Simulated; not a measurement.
# Two runs on WS₂

System: WS₂ (P6₃/mmc, 6 atoms in the cell).
Method of the first run: DFT, PBE, plane waves, PAW, no spin polarisation.

The structure was built on a prototype by a generator. The geometry comes from this level: r2scan-rvv10 (a point of a series of strains). Text and figures count atoms from 1; the logs count them from 0 in places.

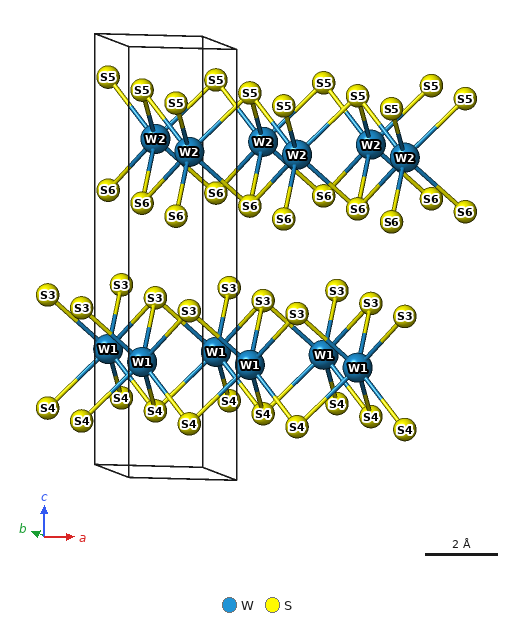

Fig. 1: The structure as given in the input (ball-and-stick view of the cell of the calculation, repeated 3 × 2 × 1, seen slightly off an axis; bonded neighbours outside the cell are drawn too; atoms are numbered from 1 in the order of the input). An atom can appear more than once, as a periodic image.

Input file, the first run:
```yaml
crystal:
  lattice:
    - [3.0748479046, 0.0, 0.0]
    - [-1.5374239523, 2.6628963982, 0.0]
    - [0.0, 0.0, 12.1163384359]
  atoms:
    - { symbol: W, position: [0.3333333333, 0.6666666667, 0.25] }
    - { symbol: W, position: [0.6666666667, 0.3333333333, 0.75] }
    - { symbol: S, position: [0.6666666667, 0.3333333333, 0.3812550822] }
    - { symbol: S, position: [0.6666666667, 0.3333333333, 0.1187449178] }
    - { symbol: S, position: [0.3333333333, 0.6666666667, 0.8812550822] }
    - { symbol: S, position: [0.3333333333, 0.6666666667, 0.6187449178] }
kpoints:
  mp_grid: { grid: [12, 12, 2] }
  band_path:
    path:
      - [0.0, 0.0, 0.0]
      - [0.5, 0.0, 0.0]
      - [0.3333333333, 0.3333333333, 0.0]
      - [0.0, 0.0, 0.5]
      - [0.5, 0.0, 0.5]
      - [0.3333333333, 0.3333333333, 0.5]
      - [0.177083, 0.177083, 0.0]
    npoints: 1
hamiltonian:
  xc: pbe
scf:
  occupations: { method: fermi_dirac, width: 0.02 }
  n_extra_bands: 5
output:
  forces: true
  stress: true
  eigenvalues: true
```

Launched with:
```bash
dft run input.yaml --threads 2 --pin off --max-ram 29491MiB --backend cpu --events-out ev --progress --plain --runs-dir out
```

Hardware: 2 threads of AMD EPYC (Zen 3), 1656 GiB of memory available, shared host.

Output, shortened to warnings, some set-up lines, iterations and results (the first run):
```
Basis set: ecut = 420 eV, 1925 PW (Γ), exchange–correlation on 48×48×162 points (8 copies of the dense FFT grid, shifted against one another)
Symmetry: 24 space group operations
k-points: 38 of 288
Initial density: superposition of atomic densities (neutral atoms: chi_scale 0, normalization atom), corrected by the library's trained network
[...]
SCF iter   1: F=—  HF=-24382.412281 eV  |F-HF|=—  |Δ(HF+E_count)|=         —  Δρ=5.73e-3  dr2=1.37e-2  ethr=1.77e-3  ⟨swp⟩=6.6  Hψ=5616  notcnv=0
SCF iter   2: F=—  HF=-24382.416296 eV  |F-HF|=—  |Δ(HF+E_count)|=   4.02e-3  Δρ=3.20e-3  dr2=3.64e-3  ethr=2.63e-5  ⟨swp⟩=2.1  Hψ=2090  notcnv=0  defer=33
SCF iter   3: F=—  HF=-24382.420546 eV  |F-HF|=—  |Δ(HF+E_count)|=   4.25e-3  Δρ=7.35e-4  dr2=4.50e-4  ethr=7.00e-6  ⟨swp⟩=2.0  Hψ=1834  notcnv=0  defer=33
SCF iter   4: F=—  HF=-24382.420649 eV  |F-HF|=—  |Δ(HF+E_count)|=   1.04e-4  Δρ=1.26e-4  dr2=2.84e-5  ethr=8.65e-7  ⟨swp⟩=2.1  Hψ=1743  notcnv=0  defer=33
SCF iter   5: F=—  HF=-24382.420686 eV  |F-HF|=—  |Δ(HF+E_count)|=   3.62e-5  Δρ=4.28e-5  dr2=1.84e-6  ethr=5.46e-8  ⟨swp⟩=2.0  Hψ=1593  notcnv=0  defer=33
SCF iter   6: F=—  HF=-24382.420687 eV  |F-HF|=—  |Δ(HF+E_count)|=   9.86e-7  Δρ=1.01e-5  dr2=1.14e-7  ethr=3.54e-9  ⟨swp⟩=2.0  Hψ=1747  notcnv=0  defer=33
SCF iter   7: F=-24382.420687 eV  HF=-24382.420687 eV  |F-HF|=1.24e-9  |Δ(HF+E_count)|=   8.03e-8  Δρ=1.58e-6  dr2=3.84e-9  ethr=1.92e-10  ⟨swp⟩=8.4  Hψ=4848  notcnv=0
SCF 1 converged in 7 iterations: F = -24382.420687 eV  dr2 = 3.84e-9
NSCF: frozen V_eff on 7 k-points
SCF converged after 7 iterations
Free energy (F): -24382.420687 eV
Harris-Foulkes:  -24382.420687 eV  (|F-HF|=1.24e-9)
Internal energy: -24382.420687 eV  (E = F + TS)
E sigma→0 (E₀):  -24382.420687 eV
Fermi energy:    13.257092 eV
--- Per-component energies (eV) ---
  E_band       = -313.290035
  E_kinetic    = 1342.687838
  E_local      = -3293.144638  (includes V_loc(G=0)·N_el)
  E_nonlocal   = 115.205523
  E_hartree    = 1314.000899
  E_xc         = -928.219117
  E_vxc        = -835.324525  (∫ρ·V_xc dr)
  E_paw        = -19526.785420  (= ΣΔE_a)
  E_vpaw       = -270.718909  (= ΣTr[D̂ρ^β])
  E_aug_tail   = -0.000124  (compensation charges beyond the density's cutoff)
  E_ewald      = -3406.165648
  E_smearing   = -0.000000  (= −TS)
  E_closure    = -0.000000  (closes the sum)
  Σ components = -24382.420687   (vs F -24382.420687, Δ=0.00e0)
--- Forces (eV/Å), atoms counted from 1 ---
  atom   1  W      0.00000000     0.00000000     0.00000000
  atom   2  W      0.00000000    -0.00000000    -0.00000000
  atom   3  S      0.00000000    -0.00000000     0.25234760
  atom   4  S     -0.00000000    -0.00000000    -0.25234760
  atom   5  S      0.00000000     0.00000000     0.25234760
  atom   6  S     -0.00000000     0.00000000    -0.25234760
  max |Σ_I F_I| component: 2.31e-18 eV/Å
--- Stress (GPa, compression-positive) ---
       14.127689       0.000000      -0.000000
        0.000000      14.127689      -0.000000
       -0.000000      -0.000000       7.984949
  P = ⅓ Tr σ = 12.0801 GPa (120.801 kbar)
```

The input of the second run differs as follows (lines with − go, lines with + come):
```diff
-  xc: pbe
+  xc: r2scan
-  occupations: { method: fermi_dirac, width: 0.02 }
+  occupations: { method: fixed }
```

What does this change do to the results?

The total energies belong to different methods, so their difference says nothing on which is more stable or more accurate. The gap on the mesh goes from 0.89 to 1.00 eV. The pressure goes from 12.08 to 10.22 GPa. The largest force goes from 0.252 to 0.055 eV/Å. The functional changes from PBE to r2SCAN. The number of SCF iterations is the same. The default cutoff goes from 420 to 500 eV with the change. The plane waves at Γ go from 1925 to 2541. On the same kind of shared host the second run took about 2.1 times as long.

Output, shortened to warnings, some set-up lines, iterations and results (the second run):
```
Basis set: ecut = 500 eV, 2541 PW (Γ), exchange–correlation on 96×96×360 points (64 copies of the dense FFT grid, shifted against one another)
Symmetry: 24 space group operations
k-points: 38 of 288
Initial density: superposition of atomic densities (neutral atoms: chi_scale 0, normalization atom), corrected by the library's trained network
[...]
SCF iter   1: F=—  HF=-24422.773071 eV  |F-HF|=—  |Δ(HF+E_count)|=         —  Δρ=8.63e-3  dr2=4.50e-2  dr2_τ=1.91e-1  ethr=1.77e-3  ⟨swp⟩=5.0  Hψ=4838  notcnv=0  defer=79
SCF iter   2: F=—  HF=-24422.936131 eV  |F-HF|=—  |Δ(HF+E_count)|=   1.63e-1  Δρ=5.24e-3  dr2=1.81e-2  dr2_τ=1.91e-3  ethr=8.66e-5  ⟨swp⟩=2.1  Hψ=2254  notcnv=0  defer=108
SCF iter   3: F=—  HF=-24422.941776 eV  |F-HF|=—  |Δ(HF+E_count)|=   5.64e-3  Δρ=2.90e-3  dr2=4.12e-3  dr2_τ=3.38e-4  ethr=3.48e-5  ⟨swp⟩=2.4  Hψ=1629  notcnv=0  defer=112
SCF iter   4: F=—  HF=-24422.945539 eV  |F-HF|=—  |Δ(HF+E_count)|=   3.76e-3  Δρ=2.59e-4  dr2=7.42e-5  dr2_τ=4.99e-6  ethr=7.92e-6  ⟨swp⟩=2.6  Hψ=1965  notcnv=0  defer=112
SCF iter   5: F=—  HF=-24422.945580 eV  |F-HF|=—  |Δ(HF+E_count)|=   4.11e-5  Δρ=7.53e-5  dr2=6.19e-6  dr2_τ=3.13e-7  ethr=1.43e-7  ⟨swp⟩=2.0  Hψ=2024  notcnv=0  defer=94
SCF iter   6: F=—  HF=-24422.945584 eV  |F-HF|=—  |Δ(HF+E_count)|=   3.96e-6  Δρ=1.25e-5  dr2=2.34e-7  dr2_τ=2.87e-8  ethr=1.19e-8  ⟨swp⟩=2.0  Hψ=1822  notcnv=0  defer=94
SCF iter   7: F=-24422.945585 eV  HF=-24422.945585 eV  |F-HF|=6.43e-9  |Δ(HF+E_count)|=   9.85e-8  Δρ=2.81e-6  dr2=5.24e-9  dr2_τ=3.22e-10  ethr=1.92e-10  ⟨swp⟩=10.9  Hψ=6379 …
SCF 1 converged in 7 iterations: F = -24422.945585 eV  dr2 = 5.24e-9
NSCF: frozen V_eff on 7 k-points
SCF converged after 7 iterations
Free energy (F): -24422.945585 eV
Harris-Foulkes:  -24422.945585 eV  (|F-HF|=6.43e-9)
Internal energy: -24422.945585 eV  (E = F + TS)
E sigma→0 (E₀):  -24422.945585 eV
Fermi energy:    12.709837 eV
--- Per-component energies (eV) ---
  E_band       = -353.907140
  E_kinetic    = 1343.269559
  E_local      = -3293.281949  (includes V_loc(G=0)·N_el)
  E_nonlocal   = 116.076997
  E_hartree    = 1314.237317
  E_xc         = -870.545407
  E_vxc        = -905.319196  (∫ρ·V_xc dr)
  E_paw        = -19624.921394  (= ΣΔE_a)
  E_vpaw       = -287.709239  (= ΣTr[D̂ρ^β])
  E_aug_tail   = -0.000096  (compensation charges beyond the density's cutoff)
  E_vtau       = 44.581085  (kinetic-family band-sum trace: ∫τ·v_τ [+ j·A + Jᵃ·Aᵃ] dr)
  E_ewald      = -3406.165648
  E_core_change = -1.614965  (= ΣΔE_core)
  E_smearing   = -0.000000  (= −TS)
  E_closure    = -0.000000  (closes the sum)
  Σ components = -24422.945585   (vs F -24422.945585, Δ=0.00e0)
--- Forces (eV/Å), atoms counted from 1 ---
  atom   1  W      0.00000000     0.00000000     0.00000000
  atom   2  W     -0.00000000    -0.00000000    -0.00000000
  atom   3  S     -0.00000000    -0.00000000    -0.05504669
  atom   4  S      0.00000000    -0.00000000     0.05504669
  atom   5  S     -0.00000000     0.00000000    -0.05504669
  atom   6  S      0.00000000     0.00000000     0.05504669
  max |Σ_I F_I| component: 1.39e-17 eV/Å
--- Stress (GPa, compression-positive) ---
       13.054522       0.000000      -0.000000
        0.000000      13.054522      -0.000000
       -0.000000      -0.000000       4.564681
  P = ⅓ Tr σ = 10.2246 GPa (102.246 kbar)
```

The two runs side by side:

| quantity | the first run | the second run |
| --- | --- | --- |
| outcome | converged | converged |
| free energy per atom (eV) | −4063.7368 | −4070.4909 |
| gap on the mesh (eV) | 0.89 | 1.00 |
| pressure (GPa) | 12.08 | 10.22 |
| largest force (eV/Å) | 0.252 | 0.055 |
| SCF iterations | 7 | 7 |
| irreducible k-points | 38 | 38 |
| plane waves at Γ | 1925 | 2541 |
| wall time (shared host) | 2.6 s | 5.7 s |

For both runs: Spin–orbit coupling is left out, which matters for W. For the first run: The cell is under a pressure of 12.1 GPa at this level, so it is not at its volume of zero pressure.
